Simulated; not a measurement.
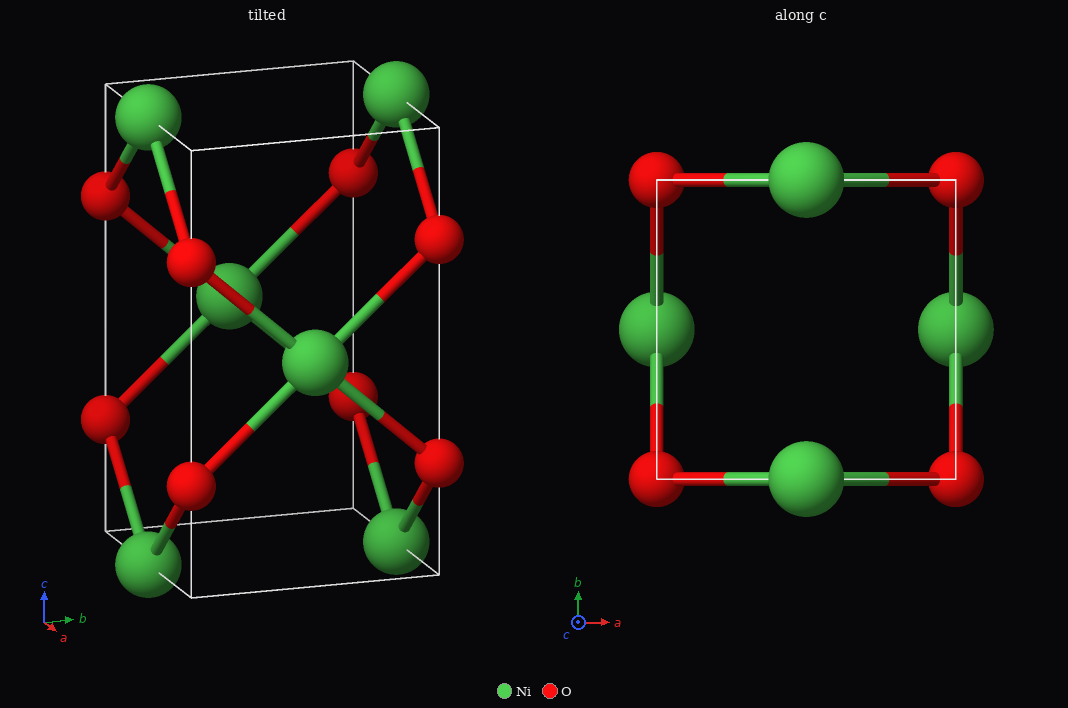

The structure above is drawn in ball-and-stick style and viewed slightly off an axis and along the c axis. Atoms at the boundary of the conventional unit cell (the box) are drawn once for each face, edge or corner they touch. Cell: a = 2.83 Å, b = 2.83 Å, c = 5.01 Å, α = 90.00°, β = 90.00°, γ = 90.00°.

The cell started as a random cell made by a generator, so it need not be a real form of the compound. Earlier steps of the study may have refined or changed the cell and positions. It went into a calculation with the program.

### Describe the arrangement of the atoms.

Its composition is NiO. It belongs to space group P4_2/mmc (No. 131) and has a primitive tetragonal lattice. It has 4 atoms to the cell (2 Ni, 2 O). About every Ni there are four O in a distorted square planar arrangement at about 1.9 Å. The neighbours of O are four Ni in a distorted tetrahedral arrangement at about 1.9 Å. The bonds build a three-dimensional framework.

Run with DFT PBE, scalar-relativistic, plane waves, PAW and these settings: plane-wave cutoff 420 eV, a 16×16×10 grid in reciprocal space, Gaussian smearing of 0.1 eV, no spin polarisation (a spin-restricted run, not always the ground state).

### What is the band gap, if any?

No gap: in this calculation bands cross the Fermi level.

### Give the Bader charge of each element.

Ni +0.96 e; O -0.96 e.

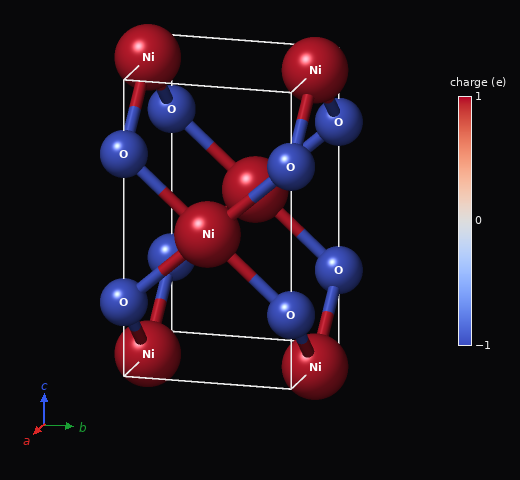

The atoms coloured by those charges. The run's cell of 4 atoms is drawn.

### Is this the optimised geometry for these settings?

Yes. All forces vanish to within 0.01 eV/Å. The pressure is 0.0 GPa, close to zero.

The PBE single point behind this (4 atoms in its input) took 63 s on one thread of Intel Xeon at 2.7 GHz, with a peak memory of 0.66 GiB. The command was `dft run input.yaml --threads 1 --pin off --max-ram 2560MiB --backend cpu --events-out ev --progress --plain --runs-dir out`. The host was shared, and the program was a development build.
